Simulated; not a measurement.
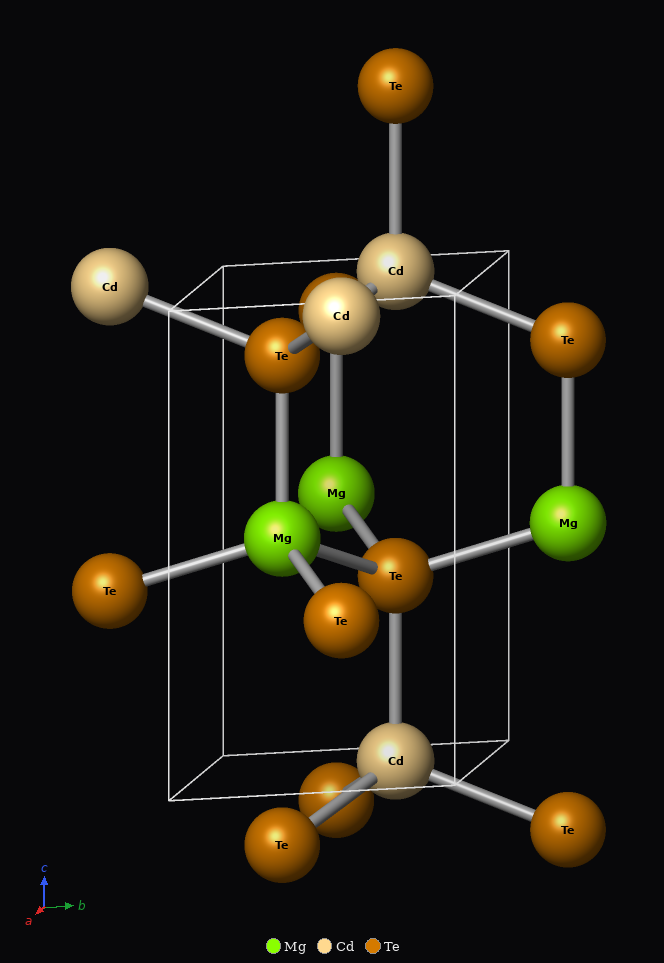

Shown here is a ball-and-stick view of the crystal, taken slightly off an axis. The conventional unit cell is outlined; an atom on or near a face, edge or corner is repeated at each equivalent position. Neighbours across the faces are drawn wherever a bond reaches them. Cell: a = 4.64 Å, b = 4.64 Å, c = 7.58 Å, α = 90.00°, β = 90.00°, γ = 120.00°.

Provenance: a structure type filled with these elements by a generator (whether the compound takes this form wasn't checked). Earlier steps of the study, as a rule a relaxation of our own, may have changed the cell and positions, so they can lie some per cent off the listed ones. A calculation with the program used it as input.

Q: Describe the arrangement of the atoms.

A: The structure is one of MgCdTe$_{2}$. The symmetry is that of P3m1 (No. 156), on a primitive hexagonal lattice. The cell has 4 atoms, namely 1 Mg, 1 Cd, 2 Te. Each Mg atom is coordinated by four Te in a tetrahedral arrangement at about 2.8 Å. Each Cd is bonded to four Te in a tetrahedral arrangement at about 2.9 Å. Te takes two kinds of site: 1b with three Mg and one Cd in a tetrahedral arrangement (about 2.8 Å to Mg, 2.9 Å to Cd); 1c with three Cd and one Mg in a tetrahedral arrangement (about 2.9 Å to Cd, 2.8 Å to Mg). The bonds build a three-dimensional framework.

Calculation details: DFT PBE, scalar-relativistic, plane waves, PAW; wavefunction cutoff 420 eV, the zone sampled with 6×6×4 points, Gaussian smearing of 0.02 eV, no spin polarisation.

Q: Does it come out as a metal, or with a gap?

A: A semiconductor at this level, with a gap of 1.25 eV, direct.

Q: How charged are the atoms, by the Bader scheme?

A: Mg +1.54 e; Cd +0.54 e; Te -1.29 to -0.79 e.

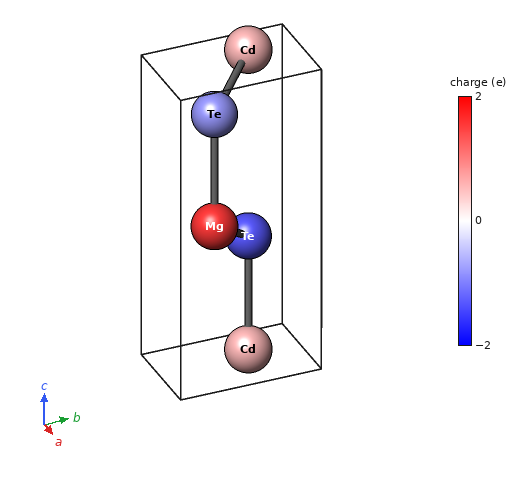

The atoms coloured by those charges. The run's cell of 4 atoms is drawn.

Q: Is the structure in equilibrium?

A: Yes. All forces vanish to within 0.01 eV/Å. The pressure is 0.0 GPa, close to zero.

Cost: the PBE single point behind this (4 atoms in its input) took 59 s of wall time on one thread of Intel Xeon 6975P-C (Granite Rapids), with a peak memory of 0.69 GiB. Command: `dft run input.yaml --threads 1 --pin off --max-ram 2560MiB --backend cpu --events-out ev --progress --plain --runs-dir out`. The host was shared, and the program was a development build.
